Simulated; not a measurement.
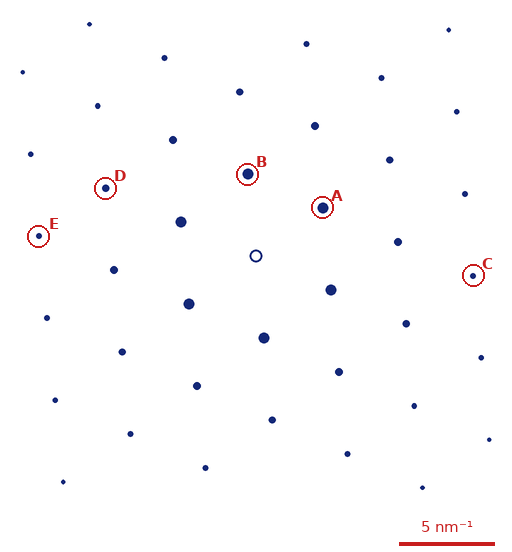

The pattern is a kinematic simulation for 100 kV electrons (no multiple scattering; isotropic B = 0.5 Å²). The zone axis points towards the electron source and the pattern is seen from the source side.

Ti, space group Im-3m (No. 229), a = 3.26 Å. Structure: the input geometry of an electronic-structure calculation (not necessarily at equilibrium); the starting structure was generated, so it need not be a known form of this composition.

```json
{"atom": "Ti", "site": "2a", "symmetry": "m-3m", "x": "0.0000", "y": "0.0000", "z": "0.0000"}
```

Spot A is indexed -1 0 1 and spot B 0 -1 1.

Question: Give hkl for C, D, E.

Answer: C = 3A − 2B = -3 2 1 (d = 0.870 Å). D = −2A + 2B = 2 -2 0 (d = 1.151 Å). E = −3A + 2B = 3 -2 -1 (d = 0.870 Å).

Question: Give [uvw].

Answer: The cross product of A and B is parallel to [111]; every spot obeys hu + kv + lw = 0.

Run time: the PBE single point behind this took 5.8 s (wall time) on 2 threads (processor not recorded). The program was a development build.
